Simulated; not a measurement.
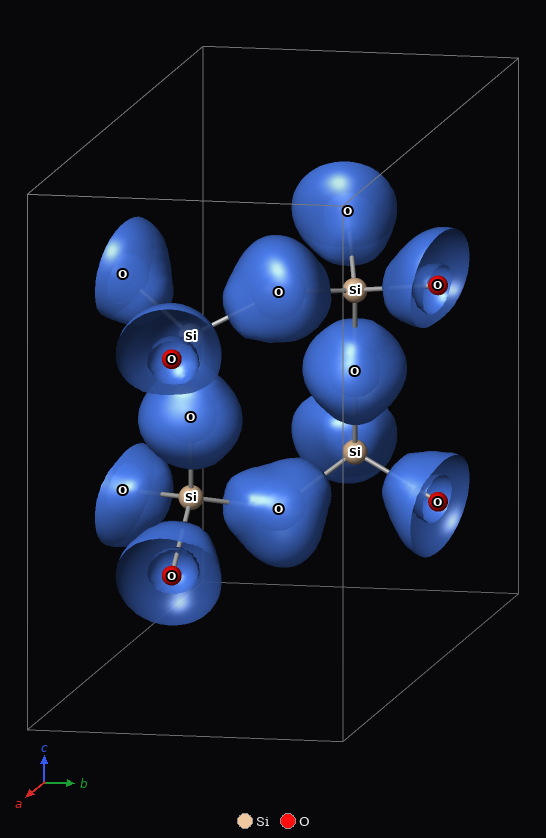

The picture shows: SiO2. Isosurface of the ELF at 0.75 (blue), seen at an oblique angle. Only the valence region is drawn (cores and ρ < 0.01 e/Å³ removed). Sticks mark near contacts.

All numbers below come from an electronic-structure code, DFT PBE+D3(BJ), scalar-relativistic, plane waves, PAW.

Q: Describe the localisation domains.

A: At this value the surface marks out eight regions on O in which the atom's valence shell and bonds are merged, counted in one cell of 12 atoms. Counts are for one cell; the picture repeats the cell along the surface. Profiles from the grid: Si–O (1.62 Å): the ELF peaks at about 0.85 between the atoms, as expected for a shared but strongly polarised pair.

Q: Does the calculation give a band gap?

A: It is gapped, with a Kohn–Sham gap of 5.8 eV on the k-point mesh (the band edges may lie off the mesh, which would make the gap smaller).

Cost: the PBE+D3(BJ) relaxation behind this (12 atoms in its input) took 1.9 min (wall time) on 4 threads of Intel Xeon Platinum 8259CL (Skylake/Cascade Lake), with a peak memory of 1.3 GiB. The host was shared, so the time is rough. The program was a development build.
